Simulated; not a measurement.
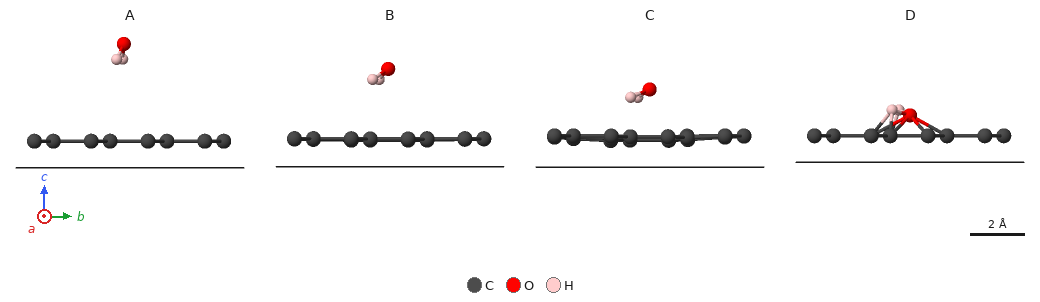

4 geometries from one relaxation of a slab of composition H2C32O, in shuffled order. A ball-and-stick model of the cell of the calculation, outlined in the plane, without the vacuum (origin shifted), seen along the a axis.

It is H2O on graphene monolayer, set down by a guess. The run was meant to prepare an end point of a later path (molecule hop) calculation, from a guessed geometry; whether the relaxed structure still is that end point isn't judged here.

The calculation used DFT PBE, scalar-relativistic, plane waves, PAW. Settings: plane-wave cutoff 420 eV; k-point mesh 2 × 2 × 1; occupations fermi dirac; smearing width 0.05 eV; no spin polarisation; atoms relaxed in a fixed cell; force threshold 0.03 eV/Å; at most 60 steps.

Q: Order the frames from highest to lowest energy.

A: D, C, B, A. They are steps 0, 5, 9, 19, at +25.418 eV per cell of the calculation, +2.769 eV per cell of the calculation, +0.236 eV per cell of the calculation relative to the last. The energy falls by 25.418 eV per cell of the calculation in 18 accepted moves (19 points after the start). Largest force component: 25 eV/Å at the start, 0.024 eV/Å at the end. 1 step only repeated the SCF at the same geometry. The forces were under the threshold at step 14 (counted from 0), but the run went on from there. The O atom moves most relative to the structure's centre: 2.69 Å along the normal (+c). Largest moves by element: O 2.69 Å, H 1.92 Å, C 0.20 Å. The cell stays as it was. Among the contacts that change: C–O 1.590 → 4.000 Å, C–O 1.584 → 3.961 Å, C–O 1.625 → 3.968 Å, C–O 1.613 → 3.889 Å. Near contacts open, among them: C–H (1.09 → 3.15 Å), C–H (1.14 → 3.12 Å), C–O (1.58 → 3.96 Å), C–O (1.59 → 4.00 Å). The run took 2.8 min on 2 threads of AMD EPYC 7B13 (Zen 3), on a shared host, peak memory 1.8 GiB.
